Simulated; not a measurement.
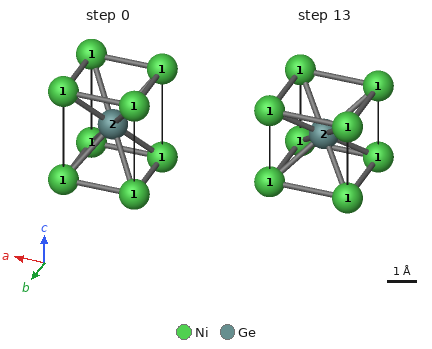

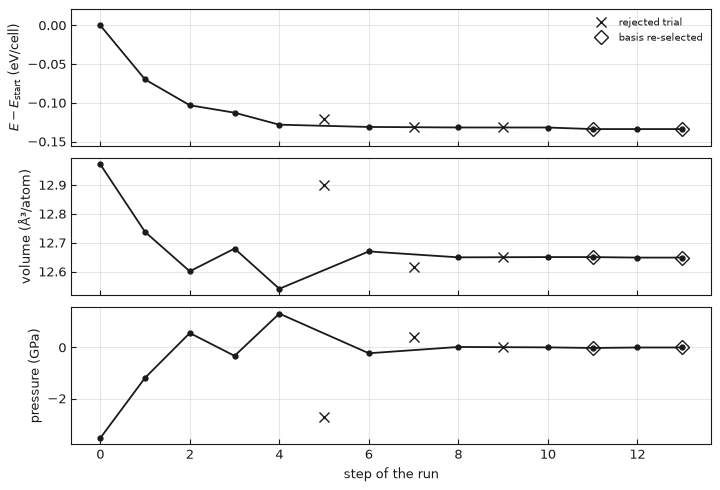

First and last geometry of a relaxation of a crystal of NiGe (built on the CuAu (L1 type), with the history of the run. A ball-and-stick model of the cell of the calculation, seen from a free direction.

Method: DFT r2SCAN, scalar-relativistic, plane waves, PAW.

The input:
```yaml
crystal:
  lattice:
    - [2.6719410039, 0.0, 0.0]
    - [0.0, 2.6719410039, 0.0]
    - [0.0, 0.0, 3.6338397653]
  atoms:
    - { symbol: Ni, position: [0.0, 0.0, 0.0] }
    - { symbol: Ge, position: [0.5, 0.5, 0.5] }
basis:
  ecutwfc: 500
kpoints:
  mp_grid: { grid: [16, 16, 12] }
hamiltonian:
  xc: r2scan
scf:
  occupations: { method: gaussian, width: 0.1 }
output:
  forces: true
  stress: true
  eigenvalues: true
relax:
  adjacent_minimum: "off"
  f_tol: 0.01
  max_steps: 80
  cell: { stress_tol: 0.05 }
```

Command:
```bash
dft run input.yaml --threads 1 --pin off --max-ram 2560MiB --backend cpu --events-out ev --progress --plain --runs-dir out
```

Did the run converge, and what did it change?

It converged. The atoms keep their places relative to the cell (all moves are under 0.005 Å). The drawn cell changes as follows: a = b 2.672 → 2.937 Å (+9.9 %), c 3.634 → 2.933 Å (−19.3 %); the volume changes by −2.5 %. Some distances before and after: Ni1–Ni1 2.672 → 2.937 Å, Ge2–Ge2 2.672 → 2.937 Å, Ni1–Ge2 2.621 → 2.542 Å. The space group (tolerance 0.01 Å) goes from P4/mmm (No. 123) to Pm-3m (No. 221). After 8 accepted moves (13 points after the start) the energy has fallen by 0.134 eV per cell of the calculation. All forces vanish by symmetry, so only the cell relaxes. Pressure: −3.55 GPa at the start and 0.00 GPa at the end. The line search rejected the trial steps at points 5, 7, 9 of the run, counted from 0. The SCF was repeated twice at an unchanged geometry on a basis and grid sized afresh for the cell, which shifted the energy by 2.0 meV per cell of the calculation at most. The run took 10 min on 1 thread of Intel(R) Xeon(R) Processor @ 2.50GHz (Skylake/Cascade Lake) (shared host), peak memory 0.57 GiB.

Limits of the set-up: an element that often carries a moment was run without spin polarisation.
